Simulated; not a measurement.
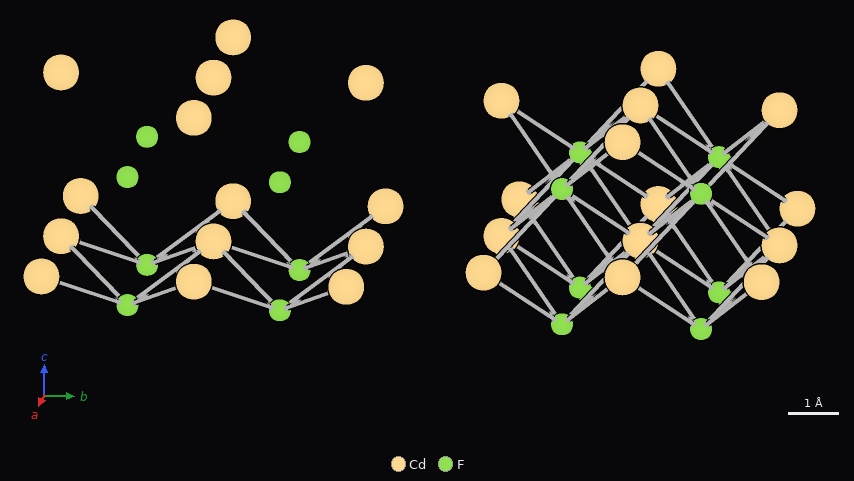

Two geometries of solid Cd2F3 (a generated structure, set up in P4/mmm) (coarse preliminary run), drawn at one scale. One is the start of a relaxation, the other its converged end. Style: ball-and-stick. Shown: the atoms within 4.2 Å of the atom that moves most (axes of the cell of the calculation), from a free direction.

Level of theory: DFT PBE, scalar-relativistic, plane waves, PAW. (plane-wave cutoff 420 eV; k-point mesh 6 × 6 × 2; occupations gaussian; smearing width 0.1 eV; no spin polarisation; cell and atoms relaxed; force threshold 0.04 eV/Å; at most 70 steps)

**Which one is relaxed?**

The left one is the relaxed one. Over 5 accepted moves (8 points after the start) the energy falls by 327 meV per atom. Largest force component: 3.2 eV/Å at the start, 0.0095 eV/Å at the end. The pressure goes from 15.99 to 0.17 GPa. The line search rejected the trial step at point 6 of the run, counted from 0. At 2 points the geometry stayed and the basis and grid were re-selected for the new cell (energy shift of 22.6 meV per atom at most each time). The largest moves relative to the cell, 0.25 Å, are those of Cd atoms. By element the largest moves are Cd 0.25 Å, F 0.24 Å. The volume changes by +24.2 %, with a = b 2.827 → 3.099 Å (+9.6 %), c 8.481 → 8.764 Å (+3.3 %). Among the contacts that change: Cd–Cd 2.827 → 3.424 Å, Cd–F 2.448 → 2.781 Å, Cd–Cd 2.827 → 3.099 Å, Cd–F 2.448 → 2.394 Å. Among the angles between lasting bonds that change: F–Cd–F 109.5° → 132.5°, Cd–F–Cd 109.5° → 132.5°, F–Cd–F 70.5° → 80.7°. The space group stays P4/mmm (No. 123).

Limits of the set-up: the k-point mesh may be coarse for a cell with partly filled bands; an odd number of electrons was run without spin polarisation, which fails if the electron would localise.

Cost: the PBE cell relaxation behind this (5 atoms in its input) needed 24 s on one thread of Intel Xeon Platinum 8375C (Ice Lake), with a peak memory of 0.43 GiB. Command: `dft run input.yaml --threads 1 --pin off --max-ram 2048MiB --backend cpu --events-out ev --progress --plain --runs-dir out`. The host was shared, so the time is rough. The program was a development build.
